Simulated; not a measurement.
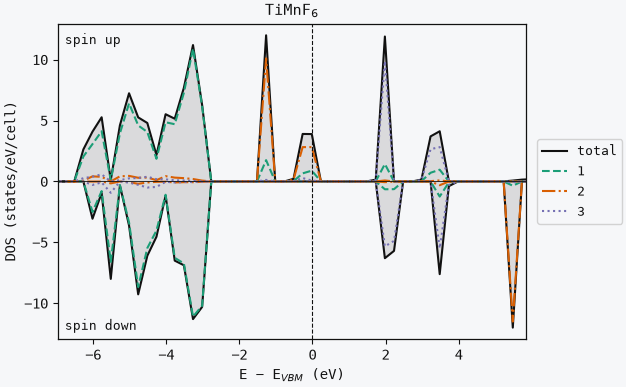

Density of states. Energies are counted from the top of the valence band. The partial curves are projected on Löwdin-orthogonalised atomic shells. Spin-down states are drawn negative.

System: TiMnF$_{6}$, space group R-3 (No. 148), 8 atoms in the cell, a structure borrowed from another compound.

Level of theory: DFT with r2SCAN, PAW plane waves, Ueff = 1.04 eV on Mn d; Ueff = 4.05 eV on Ti d, spin-polarised, 5×5×5 k mesh, Fermi-Dirac smearing of 0.1 eV.

Question: The numbered curves are projections. Which is which? The candidates: F 2p, Mn 3d, Ti 3d.

Answer: 1 is F 2p; 2 is Mn 3d; 3 is Ti 3d.

Question: Is there a gap at the Fermi level, and how wide?

Answer: There is a gap; over the k points computed it is 1.85 eV.

The run kept no symmetry, so the electronic state (orbital or magnetic order) can be less symmetric than the lattice. The structure was built from a prototype or by substitution, so it need not be a known phase. The atoms aren't at rest in this cell (largest force 1.5 eV/Å), so the relaxed material can differ. The cell is at −10 GPa in this functional.

The run behind this (8 atoms in its input) took 3.8 min of wall time on one thread (processor not recorded). The program was a development build.
